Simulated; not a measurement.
System: GdN, space group P-6m2 (No. 187) (cell built by us, not taken from a database).

Input file:
```
crystal:
  lattice:
    - [3.3394229375, 0.0, 0.0]
    - [-1.6697114688, 2.8920250979, 0.0]
    - [0.0, 0.0, 3.037947073]
  atoms:
    - { symbol: Gd, position: [0.0, 0.0, 0.0], spin: 7.61 }
    - { symbol: "N", position: [0.6666666667, 0.3333333333, 0.5] }
basis:
  ecutwfc: 420
  ecutrho_ratio: 4
kpoints:
  mp_grid: { grid: [10, 10, 10] }
  band_path:
    path:
      - [[0.0, 0.0, 0.0], [0.5, 0.0, 0.0], [0.33333333, 0.33333333, 0.0], [0.0, 0.0, 0.0], [0.0, 0.0, 0.5], [0.5, 0.0, 0.5], [0.33333333, 0.33333333, 0.5], [0.0, 0.0, 0.5]]
      - [[0.5, 0.0, 0.5], [0.5, 0.0, 0.0]]
      - [[0.33333333, 0.33333333, 0.5], [0.33333333, 0.33333333, 0.0]]
    npoints: 6
hamiltonian:
  xc: lda
  hubbard: { sites: [{ species: Gd, l: f, u_eff: 6.0 }] }
scf:
  occupations: { method: gaussian, width: 0.05 }
  lower_state_search: "off"
output:
  forces: true
  stress: true
  eigenvalues: true
  populations: true
  hubbard: { sites: [{ species: Gd, l: f }] }
  eigenstates:
    nscf_kmesh: { grid: [10, 10, 10] }
    top_band: c28
    exchange_couplings: { magnetic: [{ site: 0 }], antisymmetric: true }
    magnetocrystalline_anisotropy: {}
magnetization:
  spin_polarized: true
checkpoint:
  read: start.run
  write: ck
  compress: false
  write_wavefunctions: false
  write_every: 100000
```

Run as:
```bash
dft run input.yaml --threads 4 --pin off --max-ram 9216MiB --backend cpu --events-out ev --progress --plain --runs-dir out
```

Calculation: plane-wave density functional theory, PAW datasets, Gaussian smearing 0.05 eV: exchange couplings of a collinear magnet by the force theorem, energy is minus the sum of J e_i.e_j over ordered pairs of unit vectors (each pair twice, positive J parallel); DM vectors, first order in spin-orbit coupling, for the partner in the cell given. Level: LDA+U, collinear spin. Hubbard U_eff: Gd 6 eV. The state reached is ferromagnetic.

| setting | value |
| --- | --- |
| PAW set | soft_2 |
| wave cutoff | 420 eV |
| k mesh | 10×10×10 |

Predict the exchange couplings J of atom 1 (Gd) to its nearest 9 shells of magnetic neighbours. The cases: 3.04 Å; 3.34 Å; 4.51 Å; 5.78 Å; 6.08 Å; 6.53 Å; 6.68 Å; 6.93 Å; 7.34 Å.

The nearest shell has J = 1.72 meV, which favours parallel moments. The least value, −0.025 meV, is that of 6.68 Å, and the largest, 1.721 meV, that of 3.04 Å. The partner atom is 1 in every case.

| neighbour shell | exchange coupling J (meV) | number of such neighbours | partner atom |
| --- | --- | --- | --- |
| 3.04 Å | 1.721 | 2 | 1 |
| 3.34 Å | 0.710 | 6 | 1 |
| 4.51 Å | −0.010 | 12 | 1 |
| 5.78 Å | 0.007 | 6 | 1 |
| 6.08 Å | 0.143 | 2 | 1 |
| 6.53 Å | 0.025 | 12 | 1 |
| 6.68 Å | −0.025 | 6 | 1 |
| 6.93 Å | 0.046 | 12 | 1 |
| 7.34 Å | −0.003 | 12 | 1 |

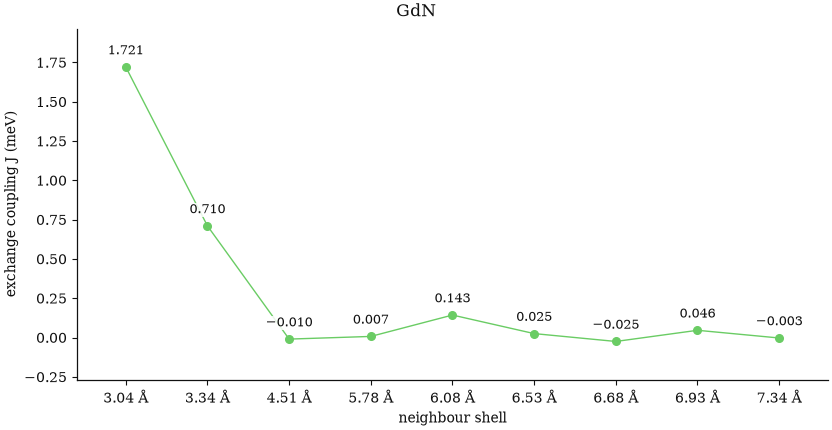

Caveats: a known weakness of the program can leave such a cell on a higher state; couplings not converged in the mesh; filled bands differ between k-points; no spin-orbit coupling, which matters for these elements; not tested for a lower state; state of the open shells carried from another run.

Timing: the run behind this (2 atoms in its input, 2 SCF iterations) needed 4 min of wall time on 4 threads of Arm Neoverse V1, with a peak memory of 1.6 GiB. The host was shared with other jobs. The program was a development build.
